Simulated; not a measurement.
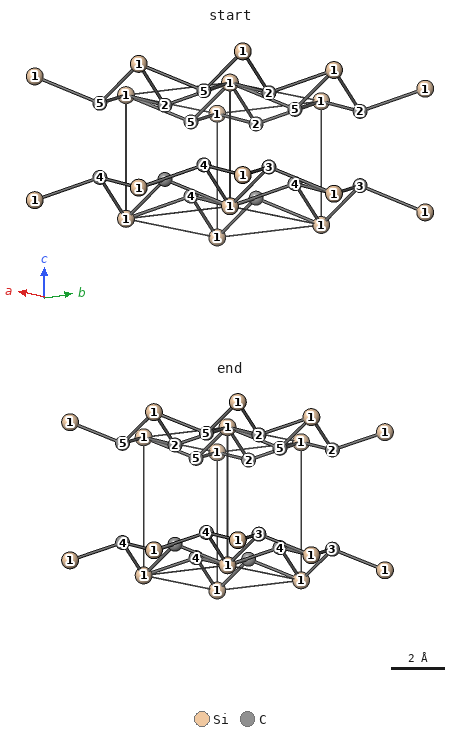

The structure of solid SiC$_{4}$ (a generated structure, set up in P6/mmm) (coarse preliminary run) before (top) and after (bottom) a relaxation, at one scale.

The picture is a ball-and-stick view of the cell of the calculation, repeated 2 × 2 × 1 with one cell outlined, seen from a free direction.

All numbers below come from DFT PBE, scalar-relativistic, plane waves, PAW.

Input
```yaml
crystal:
  lattice:
    - [4.28552243, 0.0, 0.0]
    - [-2.14276121, 3.71137129, 0.0]
    - [0.0, 0.0, 4.86366601]
  atoms:
    - { symbol: Si, position: [0.0, 0.0, 0.0] }
    - { symbol: C, position: [0.33333333, 0.66666667, 0.79977134] }
    - { symbol: C, position: [0.33333333, 0.66666667, 0.20022866] }
    - { symbol: C, position: [0.66666667, 0.33333333, 0.20022866] }
    - { symbol: C, position: [0.66666667, 0.33333333, 0.79977134] }
basis:
  ecutwfc: 420
kpoints:
  mp_grid: { grid: [6, 6, 4] }
hamiltonian:
  xc: pbe
scf:
  occupations: { method: gaussian, width: 0.1 }
  lower_state_search: "off"
output:
  forces: true
  stress: true
  eigenvalues: true
relax:
  adjacent_minimum: "off"
  f_tol: 0.04
  max_steps: 70
  cell: { stress_tol: 0.4 }
```

Run as
```bash
dft run input.yaml --threads 1 --pin off --max-ram 2560MiB --backend cpu --events-out ev --progress --plain --runs-dir out
```

What changed between the two?

Over 11 accepted moves (14 points after the start) the energy falls by 1165 meV per atom. Largest force component: 2.9 eV/Å at the start, 0.00017 eV/Å at the end. Pressure: −27.74 GPa at the start and 0.06 GPa at the end. The SCF was repeated 3 times at an unchanged geometry on a basis and grid sized afresh for the cell, which shifted the energy by 0.6 meV per atom at most. The largest moves relative to the cell, 0.32 Å, are those of C2, C3, C4 and C5. C4 goes along −c. Si stays in place. The drawn cell changes as follows: a = b 4.286 → 3.456 Å (−19.4 %), c 4.864 → 5.431 Å (+11.7 %); the volume changes by −27.4 %. Near-neighbour distances that change, for instance: Si1–C2 2.659 → 2.137 Å, C2–C5 2.474 → 1.995 Å, C2–C3 1.948 → 1.530 Å. The space group stays P6/mmm (No. 191). The run took 32 s on 1 thread of Arm Neoverse V1, on a shared host, peak memory 0.32 GiB.

Limits of the set-up: without a dispersion correction the spacing of layers or molecules that only dispersion holds together is unreliable.
